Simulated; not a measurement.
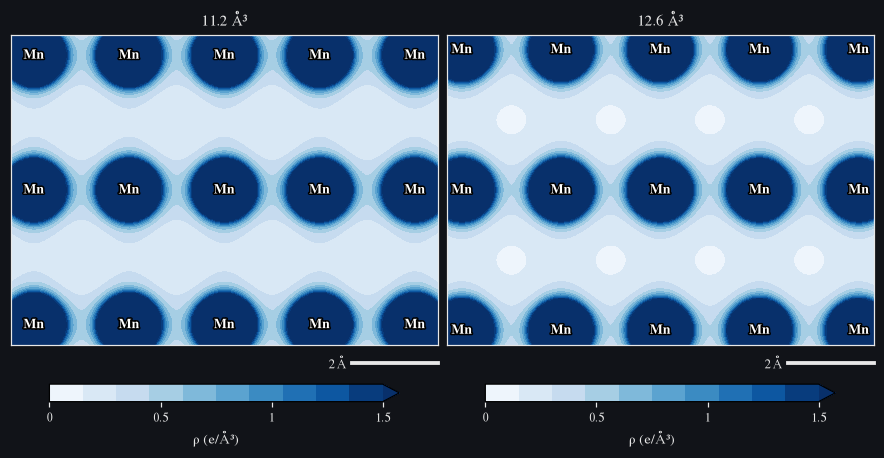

Mn. The valence pseudo-density of cells scaled evenly to different volumes (given per atom above each panel), on the (110) plane of each (indices in the axes of the cell below), at one length scale and on one colour scale.

A generated structure, not necessarily the stable one; computed without spin polarisation.

The calculation used an electronic-structure code, DFT, revPBE, plane waves (420 eV) with PAW, scalar-relativistic.

The density is the valence pseudo-density of a PAW calculation; it isn't the true density close to the nuclei.

The largest cell:

```cif
data_structure
_symmetry_space_group_name_H-M 'P 1'
_symmetry_Int_Tables_number 1
_cell_length_a 2.3276
_cell_length_b 2.3276
_cell_length_c 2.3276
_cell_angle_alpha 90.000
_cell_angle_beta 90.000
_cell_angle_gamma 90.000
_cell_volume 12.61
loop_
_atom_site_label
_atom_site_type_symbol
_atom_site_fract_x
_atom_site_fract_y
_atom_site_fract_z
_atom_site_occupancy
Mn1 Mn 0.00000 0.00000 0.00000 1
```

| volume (Å³/atom) | Mn–Mn contact in the plane (Å) | ρ at its midpoint (e/Å³) | pressure (GPa) | 
| --- | --- | --- | --- |
| 11.16 | 2.234 | 0.542 | 19.8 | 
| 11.64 | 2.266 | ? | ? | 
| 12.61 | 2.328 | 0.458 | −7.2 | 

Q: What values belong in the row with question marks?

A: Over the known rows ln ρ falls by 1.79 per Å of Mn–Mn distance (the line through the two), which gives 0.512 e/Å³ at 2.266 Å; the calculation gives 0.511 e/Å³. For the pressure, a straight line in volume between the neighbouring rows gives 10.9 GPa; the calculation gives 8.8, lower because pressure rises ever faster on compression.

Time and hardware: 3 timed runs behind this (revPBE equation of state) took 0.88 to 1.4 s of wall time each, on 2 threads of Arm Neoverse V2. The hosts were shared, and the program was a development build.
